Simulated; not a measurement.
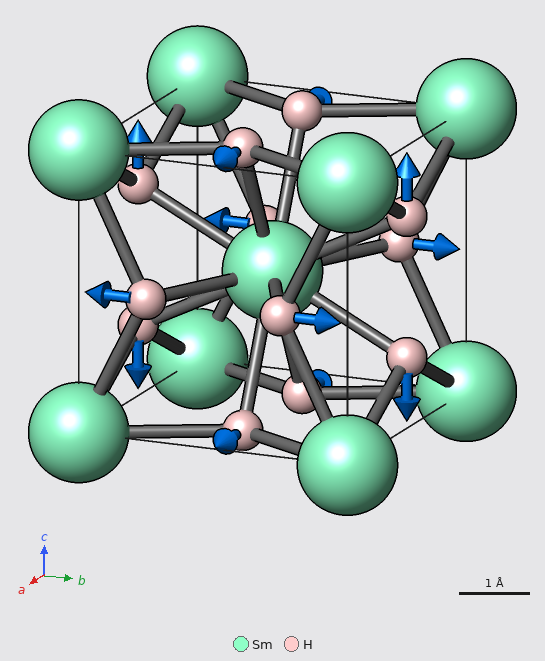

One vibrational mode of solid SmH3 (a generated structure) at the zone centre. The blue arrows are the displacements of the atoms (eigenvector over the root of the mass), of arbitrary overall length and sign. The picture is a ball-and-stick view of the cell of the calculation, seen slightly off an axis.

All numbers below come from DFT PBE, scalar-relativistic, plane waves, PAW; 4f electrons in the core of a trivalent norm-conserving potential. Set-up: plane-wave cutoff 690 eV; k-point mesh 8 × 8 × 8; occupations gaussian; smearing width 0.01 eV; no spin polarisation.

Frequencies are those without the non-analytic (LO–TO) term.

Give the symmetry, activity and frequency of this mode.

Answer. This is the A₂g mode at 1137 cm⁻¹, optical level 7 of 8, counted from below, silent by symmetry (neither infrared- nor Raman-active). The Sm atoms stay at rest; atoms of one kind move against one another, with no net shift of their sublattice.

The PBE phonon run behind this took 18 min of wall time on one thread of Intel Xeon at 2.7 GHz, with a peak memory of 2 GiB. The command was `dft run input.yaml --threads 1 --pin off --max-ram 2560MiB --backend cpu --events-out ev --progress --plain --runs-dir out`. The host was shared, so the time is rough. The program was a development build.
